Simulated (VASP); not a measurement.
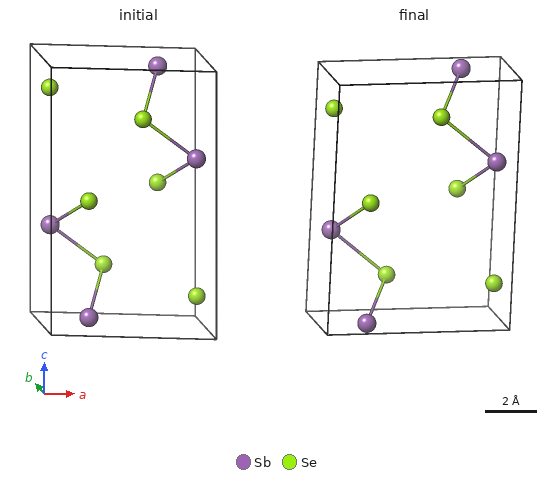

The structure of a crystal of Sb₂Se₃ (a generated structure, set up in P2_1/m) before (left) and after (right) a relaxation, at one scale.

Style: ball-and-stick. Shown: the cell of the calculation, slightly off an axis.

The run lets cell and atoms move.

Level of theory: Kohn-Sham DFT of a periodic cell, PBE, VASP PAW PBE potentials, recommended (VASP).

Input file:
```
SYSTEM = Sb2Se3
ALGO = Normal ; EDIFF = 1E-6
EDIFFG = -0.01 ; ENCUT = 520
GGA = PE ; IBRION = 2
ISIF = 3 ; ISMEAR = 0
KPAR = 8 ; LASPH = .True.
LCHARG = .False. ; LREAL = .False.
LWAVE = .False. ; NELM = 120
NSW = 90 ; PREC = Accurate
SIGMA = 0.1
```

Run as
```bash
cat potpaw_PBE.64/Sb/POTCAR potpaw_PBE.64/Se/POTCAR > POTCAR
mpirun -np 8 vasp_std > vasp.out
```

Describe what moved and what it gained.

Answer. The largest moves relative to the cell, 0.45 Å, are those of Se atoms. By element the largest moves are Se 0.45 Å, Sb 0.32 Å. The drawn cell changes as follows: a 6.769 → 7.452 Å (+10.1 %), b 4.041 → 4.065 Å (+0.6 %), c 11.009 → 10.262 Å (−6.8 %), β 94.5° → 88.5°; the volume changes by +3.5 %. Among the contacts that change: Sb–Se 3.704 → 3.190 Å, Sb–Se 3.120 → 2.800 Å, Sb–Se 2.787 → 2.997 Å, Sb–Se 3.222 → 3.019 Å. Among the angles between lasting bonds that change: Se–Sb–Se 99.8° → 91.1°, Se–Sb–Se 167.7° → 174.7°, Se–Sb–Se 77.7° → 84.6°. The space group stays P2_1/m (No. 11). The energy falls by 16.8 meV per atom in 78 geometry steps. Largest force component: 0.073 eV/Å at the start, 0.0072 eV/Å at the end. The pressure goes from 0.10 to 0.00 GPa.

The PBE cell relaxation behind this (10 atoms in its input) took 60 min on 8 MPI ranks of Intel Xeon 6975P-C (Granite Rapids). The host was shared, so the time is rough.
